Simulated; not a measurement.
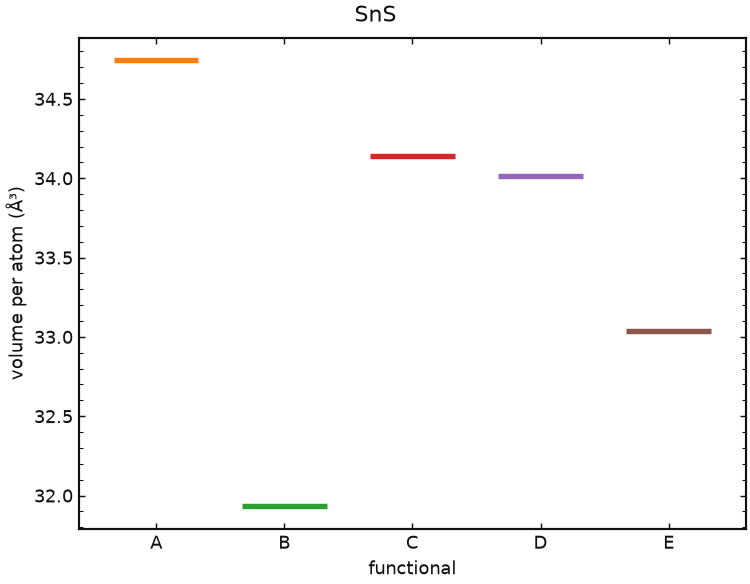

The plot gives the computed volume per atom by functional for SnS. The labels are replaced by letters. In alphabetical order the cases are: HSE06; LDA; PBE; PBEsol; r2SCAN.

How it was computed, with an electronic-structure code: relaxed lattice of one prototype by several density functionals, zero stress, symmetry kept, spin-unpolarised plane waves.

prototype zincblende; atoms in cell 2; periodic directions 3.

**Which letter stands for which functional?**

A: PBE (34.7 Å³); B: LDA (31.9 Å³); C: HSE06 (34.1 Å³); D: r2SCAN (34.0 Å³); E: PBEsol (33.0 Å³).

Time and hardware: 5 timed runs behind this (inputs of 2 atoms) took 2.7 to 29 s of wall time each (median 8.2 s), on 2 threads of Arm Neoverse V2. The hosts were shared, and the program was a development build.
